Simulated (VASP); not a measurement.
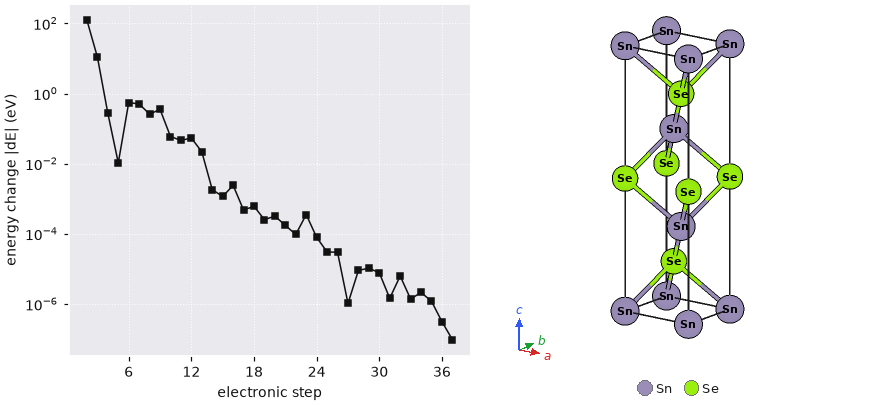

Beside the plot: the structure in its conventional cell.

The plot shows the electronic steps of a calculation: energy change |dE|.

SnSe (2 atoms in the cell), run with VASP.

INCAR
```
ENCUT = 520.000000
EDIFF = 1.00e-07
PREC = Accurate
IBRION = -1
ISIF = 2
NBANDS = 17
NELM = 120
NSW = 0
LASPH = .TRUE.
LCHARG = .FALSE.
LWAVE = .FALSE.
LREAL = .FALSE.
ISMEAR = 2
SIGMA = 0.1
METAGGA = MBJ
LMAXMIX = 4
```

KPOINTS
```
KPOINTS created by Atomic Simulation Environment
0
Gamma
8 8 8
0 0 0
```

POSCAR
```
Sn Se
 1.0000000000000000
     0.0772543785000000    3.0793675323000000    3.0793675323000000
     3.0793675323000000    0.0772543785000000    3.0793675323000000
     3.0793675323000000    3.0793675323000000    0.0772543785000000
 Sn  Se
   1   1
Cartesian
  0.0000000000000000  0.0000000000000000  0.0000000000000000
  3.1179947215500001  3.1179947215500001  3.1179947215500001
```

### Was self-consistency reached?

Converged, in 37 steps. The energy change falls unevenly and jumps up by a factor of two or more 5 times on the way down, most sharply at step 6 (by a factor of about 50). The jump at step 6 comes where the charge density, held fixed for the first 5 steps, starts to be updated.

Time and hardware: the VASP run behind this (2 atoms in its input) took 56 s (wall time) on one MPI rank of Intel Xeon 6975P-C. The command was `mpirun -np 1 vasp_std`. The host was shared, so the time is rough.
